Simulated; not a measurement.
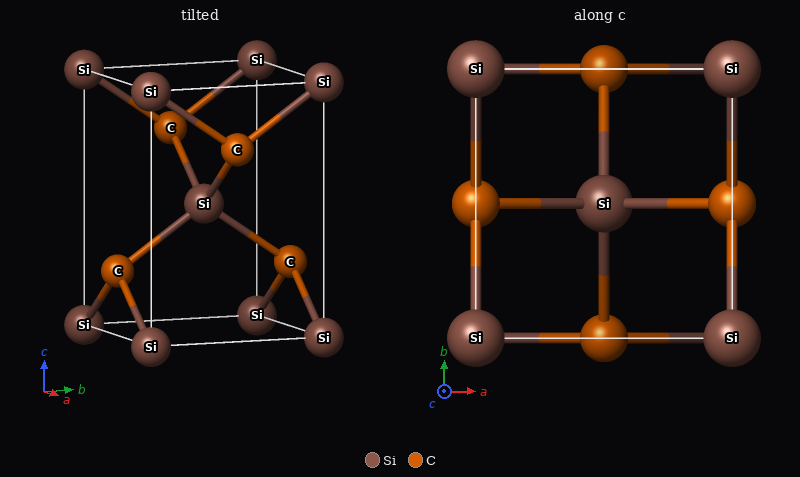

The figure gives a ball-and-stick picture of the atoms, viewed slightly off an axis and along the c axis. The outline marks the conventional unit cell.

SiC, space group Imm2 (No. 44), a = 3.005 Å, b = 3.155 Å, c = 4.356 Å, α = 90.00°, β = 90.00°, γ = 90.00°. The cell started as a structure type filled with these elements by a generator (whether the compound takes this form wasn't checked). The cell was then strained or its atoms displaced on purpose. It went into a calculation with the program.

This one geometry was computed with an electronic-structure code (DFT, plane waves, PAW) at three levels of theory: r2SCAN, PBE and HSE06. It was relaxed with r2SCAN and then strained.

Question: Which level gives the highest pressure at this volume, and what does that say about its equilibrium volume?

Answer: Highest: PBE (3.9 GPa), which points to the largest equilibrium volume. Lowest, with the smallest volume: HSE06 (-0.8 GPa). Levels within 0.5 GPa of each other can't be told apart.

Question: How does the band gap change with the level of theory?

Answer: PBE: a gap of 1.00 eV, indirect; r2SCAN: a gap of 1.34 eV, indirect; HSE06: a gap of 1.87 eV, indirect.

Question: Collect the results in a table.

Answer:
| level | cutoff (eV) | k-mesh of the run's cell | gap (eV) | pressure (GPa) |
| --- | --- | --- | --- | --- |
| r2SCAN | 500 | 10×10×10 | 1.34 | 0.4 |
| PBE | 420 | 10×10×10 | 1.00 | 3.9 |
| HSE06 | 420 | 8×8×8 | 1.87 | -0.8 |

Gaps are taken on the k-mesh, the band path or extra points of each run.

Wall times with 2 atoms in the input: PBE single point, 1.3 s; r2SCAN single point, 2.5 s; HSE06 single point, 21 s. They ran on 4 threads (processor not recorded). This isn't a like-for-like benchmark. The program was a development build.
